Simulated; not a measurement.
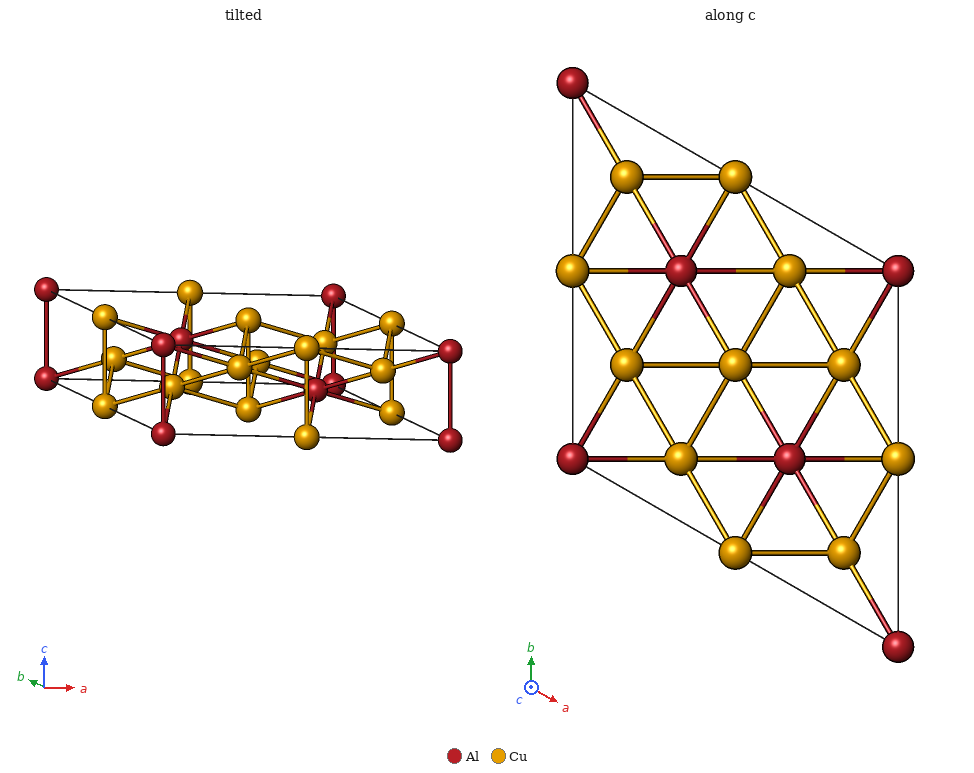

Figure: ball-and-stick view slightly off an axis and along the c axis. The wireframe shows the conventional unit cell. Cell: a = 8.23 Å, b = 8.23 Å, c = 2.60 Å, α = 90.00°, β = 90.00°, γ = 120.00°.

The model was built from a structure type filled with these elements by a generator (whether the compound takes this form wasn't checked). Earlier steps of the study may have refined or changed the cell and positions. An electronic-structure calculation with the program was run on it.

> Caption:

Its composition is AlCu3. Space group R-3m (No. 166), lattice rhombohedral (trigonal R). The cell holds 12 atoms (3 Al, 9 Cu), Z = 3. The Al atoms are each bonded to six Cu and two Al in a cubic arrangement (about 2.5 Å to Cu, 2.6 Å to Al). Each Cu has six Cu and two Al in a cubic arrangement (about 2.5 to 2.6 Å to Cu, 2.5 Å to Al). The bonds build a three-dimensional framework.

Computational set-up: unnamed code, DFT PBE, scalar-relativistic, plane waves, PAW, a cutoff energy of 420 eV, k-points about 0.14 Å⁻¹ apart, Gaussian smearing of 0.1 eV, no spin polarisation.

> Is it conducting or gapped at this level?

No gap: in this calculation bands cross the Fermi level.

> What are the atomic charges by Bader's partition?

Al +1.07 e; Cu -0.36 e.

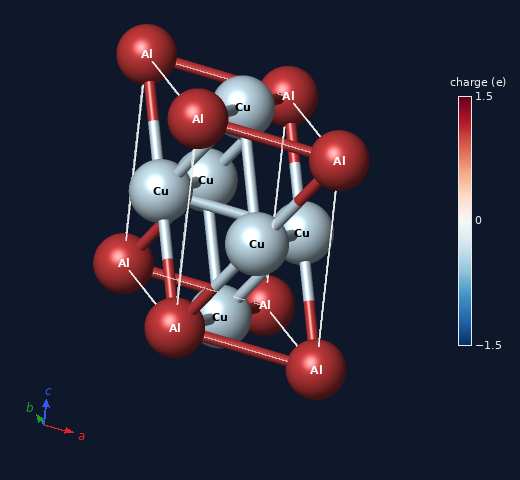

The atoms coloured by those charges. The run's cell of 4 atoms is drawn in a reduced setting, so axes and origin can differ from the first picture.

> Can this geometry be taken as optimised?

Yes. All forces vanish to within 0.01 eV/Å. The pressure is 0.0 GPa, close to zero.

The PBE single point behind this (4 atoms in its input) took 3.4 min (wall time) on one thread of Arm Neoverse V1, with a peak memory of 1.4 GiB. The command was `dft run input.yaml --threads 1 --pin off --max-ram 3072MiB --backend cpu --events-out ev --progress --plain --runs-dir out`. The host was shared, and the program was a development build.
